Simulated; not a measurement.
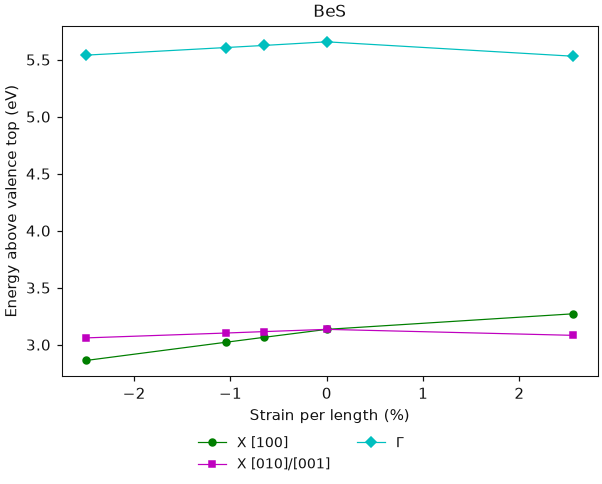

Lowest conduction level at each named k point, counted from the valence-band top at Γ.

System: zincblende BeS, space group F-43m, 2 atoms in the primitive cell, relaxed with r2SCAN; unstrained, cubic a = 4.869 Å. The cell is strained along x with the other two lengths held; symmetry fixes the atoms. Points keep the names of the unstrained cell; those that the strain makes unlike carry their directions on the cubic axes x, y, z. Computed with an electronic-structure code: PBE, built-in PAW set, no spin polarisation, no spin-orbit coupling, 10×10×10 k mesh, 420 eV cutoff.

Q: How does the strain split the X points of the conduction band?

A: Unstrained, the X points are equivalent. At +2.56 % the lowest conduction level is 3.08 eV at X [010]/[001] and 3.27 eV at X [100] above the valence top, a splitting of 0.19 eV, or 74 meV for each 1 % of strain on average.

The values:
```
 strain  X [100] (eV)  X [010]/[001] (eV)  Γ (eV)
 −2.5 %          2.86                3.06    5.54
−1.05 %          3.02                3.10    5.61
−0.65 %          3.06                3.12    5.62
    0 %          3.13                3.13    5.66
+2.56 %          3.27                3.08    5.53
```

The strain splits the threefold valence top at Γ, and levels count from its highest part. LDA, GGA and most meta-GGA functionals understate gaps.

Run times: 5 timed runs behind this (PBE single point; inputs of 2 atoms) took 0.96 to 3.2 s of wall time each (median 1 s), on 2 to 4 threads (processor not recorded). Launch command of the longest: `dft run input.yaml --threads 2 --pin off --max-ram 2211MiB --backend cpu --events-out ev --progress --plain --runs-dir out`. The program was a development build.
